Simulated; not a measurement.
Take the following structure.

```
Te Bi
1.0
     6.47000    0.00000    0.00000
     0.00000    6.47000    0.00000
     0.00000    0.00000    6.59940
Te Bi
4 4
Direct
  0.50000 0.00000 0.00000
  0.00000 0.50000 0.00000
  0.00000 0.00000 0.50000
  0.50000 0.50000 0.50000
  0.00000 0.00000 0.00000
  0.50000 0.50000 0.00000
  0.50000 0.00000 0.50000
  0.00000 0.50000 0.50000
```

> What crystal do these data define?

The formula is BiTe. Strictly the space group is I4/mmm (No. 139, within 0.01 Å). It is a distorted form of a face-centred cubic structure, space group Fm-3m (No. 225) within 0.25 Å: rock salt (NaCl type). Atoms per cell: 8 (4 Bi, 4 Te). Te is coordinated by six Bi in an octahedral arrangement at 3.23 to 3.30 Å. About every Bi there are six Te in an octahedral arrangement at 3.23 to 3.30 Å. The bonds build a three-dimensional framework.

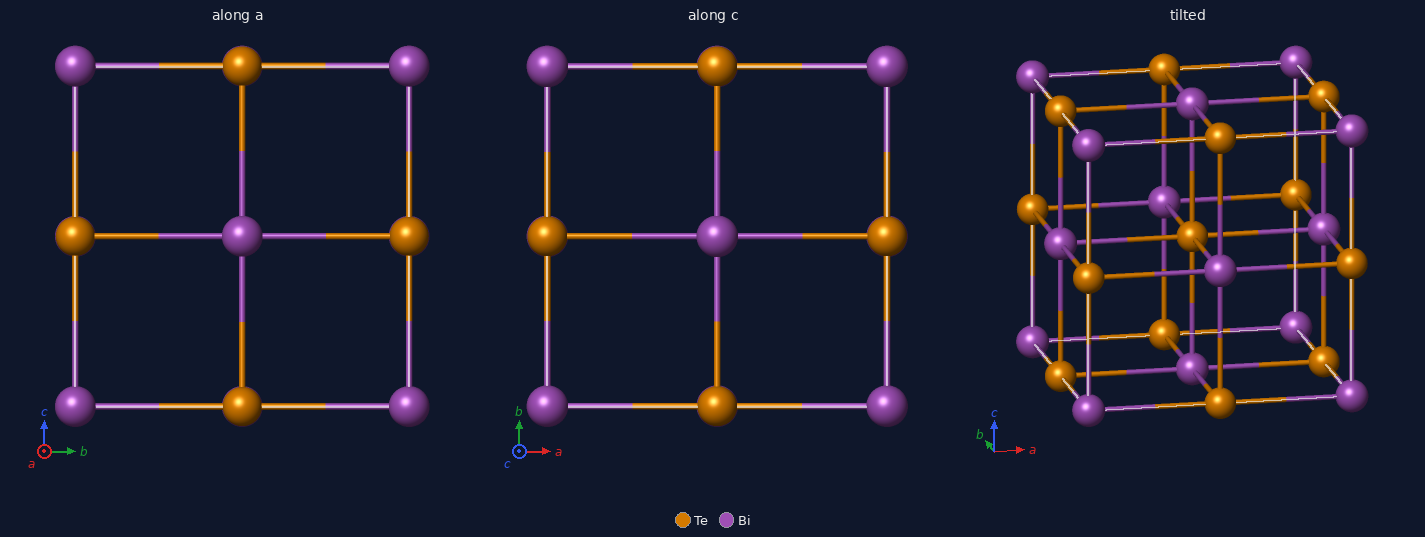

View along the a axis, along the c axis and slightly off an axis, drawn as a ball-and-stick model. The wireframe shows the drawn cell (a repeat of the simulation cell). Colours: bismuth purple, tellurium orange.

The initial geometry was a structure as deposited in the Crystallography Open Database. The cell was then strained or its atoms displaced on purpose. The atoms were relaxed in a fixed cell with the program, DFT, PBE, plane-wave PAW, scalar-relativistic.

Timing: the run behind this (2 atoms in its input) took 17 s on one thread of Intel Xeon Platinum 8488C (Sapphire Rapids), with a peak memory of 0.61 GiB. Command: `dft run input.yaml --threads 1 --pin off --max-ram 3072MiB --backend cpu --events-out ev --progress --plain --runs-dir out`. The host was shared, so the time is rough. The program was a development build.
